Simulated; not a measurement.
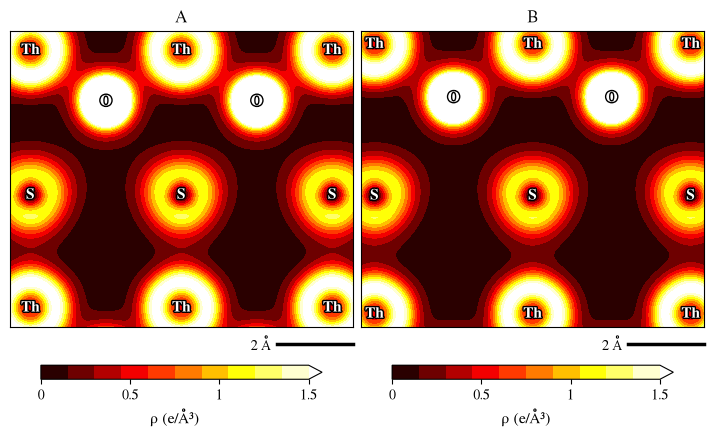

ThSO. The valence electron density of two cells that differ in size, on the (100) plane of each (indices in the axes of the calculation cell), at one length scale and on one colour scale: B has 20.1 Å³ an atom and A 17.5.

These are results of DFT PBE, scalar-relativistic, plane waves, PAW, not measurements.

Core electrons are frozen (PAW), and the valence fields are smoothed inside the atomic spheres.

What changes from the larger cell to the smaller?

Answer. From the larger cell to the smaller, Th–S goes from 3.09 to 2.95 Å, and the density at its midpoint from 0.23 to 0.29 e/Å³; Th–O goes from 2.50 to 2.39 Å, and the density at its midpoint from 0.44 to 0.56 e/Å³; the pressure goes from −13 to 3.2 GPa; the Kohn–Sham gap goes from 1.4 eV to 1.1 eV.

Cost: of two timed runs behind this (PBE single point; inputs of 6 atoms), the shorter took 3.5 s of wall time and the longer 3.8 s, on 4 threads of Arm Neoverse V1. The hosts were shared, and the program was a development build.
